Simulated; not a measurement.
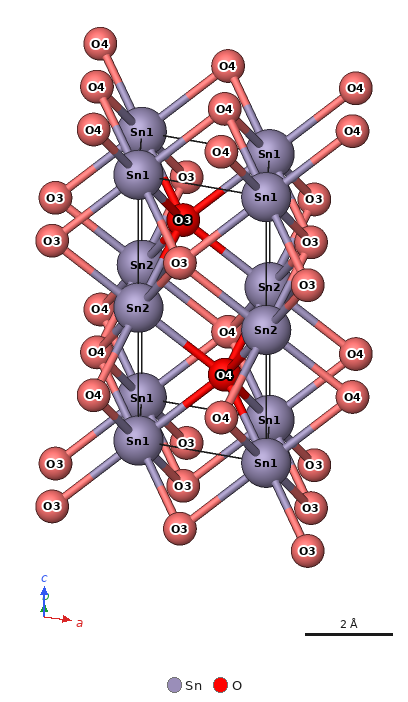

Fig. 1: The structure as given in the input (ball-and-stick view of the cell of the calculation, seen at an oblique angle; neighbours outside the cell are drawn fainter; atoms are numbered from 1 in the order of the input). Near neighbours in the crystal (not all of them lie inside the picture): Sn has 6 O at 2.57 Å; O has 6 Sn at 2.57 Å.

# Two runs on SnO

System: SnO (P6₃/mmc, 4 atoms in the cell).
Method of the first run: DFT PBE, scalar-relativistic, plane waves, PAW, no spin polarisation.

The structure was made by a generator, so it may or may not be a known phase. Text and figures count atoms from 1; the logs count them from 0 in places.

### Input, the first run
```yaml
crystal:
  lattice:
    - [3.4704348908, 0.0, 0.0]
    - [-1.7352174454, 3.0054847776, 0.0]
    - [0.0, 0.0, 6.4398868621]
  atoms:
    - { symbol: Sn, position: [0.0, 0.0, 0.0] }
    - { symbol: Sn, position: [0.0, 0.0, 0.5] }
    - { symbol: O, position: [0.3333333333, 0.6666666667, 0.75] }
    - { symbol: O, position: [0.6666666667, 0.3333333333, 0.25] }
basis:
  ecutwfc: 420
kpoints:
  mp_grid: { grid: [18, 18, 8] }
hamiltonian:
  xc: pbe
scf:
  occupations: { method: gaussian, width: 0.1 }
output:
  forces: true
  stress: true
  eigenvalues: true
relax:
  adjacent_minimum: "off"
  f_tol: 0.01
  max_steps: 80
  cell: { stress_tol: 0.05 }
```

Launched with:
```bash
dft run input.yaml --threads 1 --pin off --max-ram 2048MiB --backend cpu --events-out ev --progress --plain --runs-dir out
```

Hardware: 1 thread of Arm Neoverse N1, 24 GiB of memory available, shared host.

### Output, shortened to warnings, some set-up lines, iterations and results (the first run)
```
Basis set: ecut = 420 eV, 1323 PW (Γ), exchange–correlation on 48×48×90 points (8 copies of the dense FFT grid, shifted against one another)
Symmetry: 24 space group operations
k-points: 185 of 2592
Initial density: superposition of atomic densities (neutral atoms: chi_scale 0, normalization atom), corrected by the library's trained network
[...]
SCF iter   1: F=—  HF=-13181.294954 eV  |F-HF|=—  |Δ(HF+E_count)|=         —  Δρ=2.02e-3  dr2=1.58e-3  ethr=1.77e-3  ⟨swp⟩=5.9  Hψ=20250  notcnv=0
SCF iter   2: F=—  HF=-13181.294352 eV  |F-HF|=—  |Δ(HF+E_count)|=   6.02e-4  Δρ=9.20e-4  dr2=4.08e-4  ethr=3.94e-6  ⟨swp⟩=2.0  Hψ=9125  notcnv=0
SCF iter   3: F=—  HF=-13181.294660 eV  |F-HF|=—  |Δ(HF+E_count)|=   3.09e-4  Δρ=4.20e-4  dr2=8.00e-5  ethr=1.02e-6  ⟨swp⟩=2.0  Hψ=8141  notcnv=0
SCF iter   4: F=—  HF=-13181.294698 eV  |F-HF|=—  |Δ(HF+E_count)|=   3.79e-5  Δρ=1.91e-4  dr2=2.14e-5  ethr=2.00e-7  ⟨swp⟩=2.5  Hψ=8239  notcnv=0
SCF iter   5: F=—  HF=-13181.294703 eV  |F-HF|=—  |Δ(HF+E_count)|=   4.88e-6  Δρ=5.60e-5  dr2=1.61e-6  ethr=5.36e-8  ⟨swp⟩=2.0  Hψ=8137  notcnv=0
[... 23 lines ...]
SCF iter   4: F=—  HF=-13181.294711 eV  |F-HF|=—  |Δ(HF+E_count)|=   1.02e-9  Δρ=3.13e-7  dr2=4.48e-11  ethr=7.19e-12  ⟨swp⟩=2.0  Hψ=5580  notcnv=0
SCF iter   5: F=-13181.294711 eV  HF=-13181.294711 eV  |F-HF|=3.64e-12  |Δ(HF+E_count)|=  2.00e-11  Δρ=8.24e-8  dr2=2.75e-12  ethr=1.00e-12  ⟨swp⟩=2.0  Hψ=7670  notcnv=0
SCF iter   6: F=-13181.294711 eV  HF=-13181.294711 eV  |F-HF|=1.82e-12  |Δ(HF+E_count)|=    0.00e0  Δρ=2.33e-8  dr2=4.87e-13  ethr=1.00e-12  ⟨swp⟩=3.0  Hψ=14229  notcnv=0
SCF 4 converged in 6 iterations: F = -13181.294711 eV  dr2 = 4.87e-13
relax step   4: F+E_penalty+E_count = -13181.29471075 eV  Δ(F+E_penalty+E_count) = +1.956e-4 eV  max|allowed force component| = 2.868e-16 eV/Å  Δτ_max = 0.0000 Å  P = -0.005 …
basis re-selected at this cell: Δ(F+E_penalty+E_count) = +1.956e-4 eV, ΔP = -0.005 GPa vs the last step (what re-selecting the basis moved, of the pressure what is left beyond the Pulay correction that the steps carried, after the strain that the cell walked since its last selection, with what the …
SCF converged after 6 iterations
Free energy (F): -13181.294711 eV
Harris-Foulkes:  -13181.294711 eV  (|F-HF|=1.82e-12)
Internal energy: -13181.292972 eV  (E = F + TS)
E sigma→0 (E₀):  -13181.293841 eV
Entropy (-TS):   -0.001739 eV (-0.435 meV/atom)
Fermi energy:    10.475284 eV
--- Per-component energies (eV) ---
  E_band       = -153.629390
  E_kinetic    = 715.577675
  E_local      = -2134.161937  (includes V_loc(G=0)·N_el)
  E_nonlocal   = 29.866025
  E_hartree    = 1191.704059
  E_xc         = -914.525908
  E_vxc        = -381.734261  (∫ρ·V_xc dr)
  E_paw        = -8578.855599  (= ΣΔE_a)
  E_vpaw       = -766.589627  (= ΣTr[D̂ρ^β])
  E_aug_tail   = 0.004603  (compensation charges beyond the density's cutoff)
  E_ewald      = -3490.901889
  E_smearing   = -0.001739  (= −TS)
  E_closure    = 0.000000  (closes the sum)
  Σ components = -13181.294711   (vs F -13181.294711, Δ=0.00e0)
--- Forces (eV/Å), atoms counted from 1 ---
  atom   1  Sn    -0.00000000     0.00000000     0.00000000
  atom   2  Sn     0.00000000    -0.00000000     0.00000000
  atom   3  O      0.00000000     0.00000000    -0.00000000
  atom   4  O      0.00000000    -0.00000000     0.00000000
  max |Σ_I F_I| component: 3.70e-17 eV/Å
--- Stress (GPa, compression-positive) ---
       -0.005133      -0.000000       0.000000
       -0.000000      -0.005133       0.000000
        0.000000       0.000000      -0.004484
  P = ⅓ Tr σ = -0.0049 GPa (-0.049 kbar)
--- Relaxed structure (3 steps of the walk, 2 accepted, 1 SCFs on fresh bases) ---
  F+E_penalty+E_count = -13181.29471075 eV   max|allowed force component| = 2.868e-16 eV/Å   (the final SCF, on the basis selected at the relaxed cell)
  cell:  # Å, volume = 67.0931 Å³
    - [3.4689528647785135, 0.0, -1.644241086423445e-34]
    - [-1.7344764323892568, 3.0042013054289973, -4.012562607953716e-20]
    - [-3.0511238227451083e-34, -8.597764132711747e-20, 6.437990466241205]
  atoms:
    - { symbol: Sn, position: [1.5347691187715342e-35, -4.272033935506192e-35, 3.0422230907731613e-40] }
[...]
```

The input of the second run differs as follows (lines with − go, lines with + come):
```diff
+  dispersion: d3bj
+  n_extra_bands: 4
```

How does the second run compare with the first run?

The total energies belong to different models, so their difference says nothing on which is more stable or more accurate. The volume per atom goes from 16.77 to 16.25 Å³. The SCF takes 54 iterations over all geometry steps against 25. On the same kind of shared host the second run took about 2 times as long.

### Output, shortened to warnings, some set-up lines, iterations and results (the second run)
```
Basis set: ecut = 420 eV, 1323 PW (Γ), exchange–correlation on 48×48×90 points (8 copies of the dense FFT grid, shifted against one another)
Symmetry: 24 space group operations
k-points: 185 of 2592
Initial density: superposition of atomic densities (neutral atoms: chi_scale 0, normalization atom), corrected by the library's trained network
[...]
SCF iter   1: F=—  HF=-13182.281001 eV  |F-HF|=—  |Δ(HF+E_count)|=         —  Δρ=2.02e-3  dr2=1.58e-3  ethr=1.77e-3  ⟨swp⟩=5.9  Hψ=20250  notcnv=0
SCF iter   2: F=—  HF=-13182.280399 eV  |F-HF|=—  |Δ(HF+E_count)|=   6.02e-4  Δρ=9.20e-4  dr2=4.08e-4  ethr=3.94e-6  ⟨swp⟩=2.0  Hψ=9125  notcnv=0
SCF iter   3: F=—  HF=-13182.280707 eV  |F-HF|=—  |Δ(HF+E_count)|=   3.09e-4  Δρ=4.20e-4  dr2=8.00e-5  ethr=1.02e-6  ⟨swp⟩=2.0  Hψ=8141  notcnv=0
SCF iter   4: F=—  HF=-13182.280745 eV  |F-HF|=—  |Δ(HF+E_count)|=   3.79e-5  Δρ=1.91e-4  dr2=2.14e-5  ethr=2.00e-7  ⟨swp⟩=2.5  Hψ=8239  notcnv=0
SCF iter   5: F=—  HF=-13182.280750 eV  |F-HF|=—  |Δ(HF+E_count)|=   4.88e-6  Δρ=5.60e-5  dr2=1.61e-6  ethr=5.36e-8  ⟨swp⟩=2.0  Hψ=8137  notcnv=0
[... 60 lines ...]
SCF iter   6: F=-13182.297769 eV  HF=-13182.297769 eV  |F-HF|=1.82e-12  |Δ(HF+E_count)|=    0.00e0  Δρ=1.66e-8  dr2=1.86e-13  ethr=1.00e-12  ⟨swp⟩=1.0  Hψ=4440  notcnv=0
SCF iter   7: F=-13182.297769 eV  HF=-13182.297769 eV  |F-HF|=3.64e-12  |Δ(HF+E_count)|=  7.28e-12  Δρ=3.07e-9  dr2=8.71e-15  ethr=1.00e-12  ⟨swp⟩=1.0  Hψ=4440  notcnv=0
SCF iter   8: F=-13182.297769 eV  HF=-13182.297769 eV  |F-HF|=1.09e-11  |Δ(HF+E_count)|=  1.82e-12  Δρ=2.99e-9  dr2=7.97e-15  ethr=1.00e-12  ⟨swp⟩=2.7  Hψ=11444  notcnv=0
SCF 8 converged in 8 iterations: F = -13182.297769 eV  dr2 = 7.97e-15
relax step   8: F+E_penalty+E_count = -13182.29776909 eV  Δ(F+E_penalty+E_count) = +2.362e-4 eV  max|allowed force component| = 1.388e-16 eV/Å  Δτ_max = 0.0000 Å  P = -0.006 …
basis re-selected at this cell: Δ(F+E_penalty+E_count) = +2.362e-4 eV, ΔP = -0.004 GPa vs the last step (what re-selecting the basis moved, of the pressure what is left beyond the Pulay correction that the steps carried, after the strain that the cell walked since its last selection, with what the …
SCF converged after 8 iterations
Free energy (F): -13182.297769 eV
Harris-Foulkes:  -13182.297769 eV  (|F-HF|=1.09e-11)
Internal energy: -13182.296550 eV  (E = F + TS)
E sigma→0 (E₀):  -13182.297159 eV
Entropy (-TS):   -0.001219 eV (-0.305 meV/atom)
Fermi energy:    11.019318 eV
--- Per-component energies (eV) ---
  E_band       = -136.171888
  E_kinetic    = 717.352606
  E_local      = -2073.531426  (includes V_loc(G=0)·N_el)
  E_nonlocal   = 30.044830
  E_hartree    = 1169.909290
  E_xc         = -915.063301
  E_vxc        = -382.519215  (∫ρ·V_xc dr)
  E_paw        = -8579.364703  (= ΣΔE_a)
  E_vpaw       = -767.341855  (= ΣTr[D̂ρ^β])
  E_aug_tail   = 0.004593  (compensation charges beyond the density's cutoff)
  E_ewald      = -3530.629229
  E_disp       = -1.019210  (pairwise vdW)
  E_smearing   = -0.001219  (= −TS)
  E_closure    = 0.000000  (closes the sum)
  Σ components = -13182.297769   (vs F -13182.297769, Δ=0.00e0)
--- Forces (eV/Å), atoms counted from 1 ---
  atom   1  Sn     0.00000000    -0.00000000     0.00000000
  atom   2  Sn     0.00000000     0.00000000     0.00000000
  atom   3  O     -0.00000000    -0.00000000    -0.00000000
  atom   4  O     -0.00000000     0.00000000     0.00000000
  max |Σ_I F_I| component: 9.25e-17 eV/Å
--- Stress (GPa, compression-positive) ---
       -0.010171      -0.000000       0.000000
       -0.000000      -0.010171       0.000000
        0.000000       0.000000       0.001357
  P = ⅓ Tr σ = -0.0063 GPa (-0.063 kbar)
--- Relaxed structure (6 steps of the walk, 5 accepted, 2 SCFs on fresh bases) ---
  F+E_penalty+E_count = -13182.29776909 eV   max|allowed force component| = 1.388e-16 eV/Å   (the final SCF, on the basis selected at the relaxed cell)
  cell:  # Å, volume = 64.9858 Å³
    - [3.4090338352732723, 1.7538571588516743e-33, -9.865446518540668e-34]
    - [-1.7045169176366362, 2.952309903707349, -8.368438770227443e-19]
    - [-1.830674293647065e-33, -1.793115017391542e-18, 6.456919611593089]
  atoms:
[...]
```

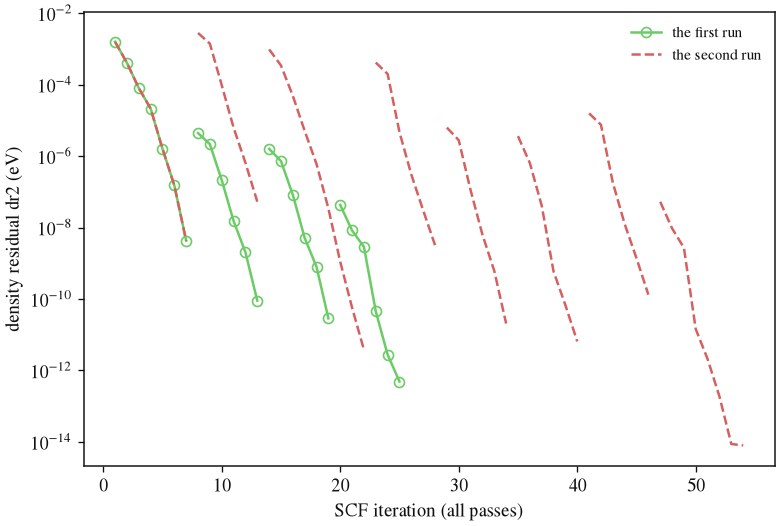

Fig. 2: Convergence of the two runs: density residual dr2 against the SCF iteration. A break in a curve parts two SCF passes. The first run takes 25 iterations in all, and the second run takes 54.

### The two runs side by side

| quantity | the first run | the second run |
| --- | --- | --- |
| outcome | converged | converged |
| free energy per atom (eV) | −3295.3237 | −3295.5744 |
| energy per atom, smearing taken to zero (eV) | −3295.3235 | −3295.5743 |
| gap on the mesh (eV) | 0.00 | 0.00 |
| pressure (GPa) | 0.00 | −0.01 |
| volume per atom (Å³) | 16.77 | 16.25 |
| largest force (eV/Å) | 0.000 | 0.000 |
| SCF iterations | 25 | 54 |
| irreducible k-points | 185 | 185 |
| wall time (shared host) | 1.7 min | 3.5 min |
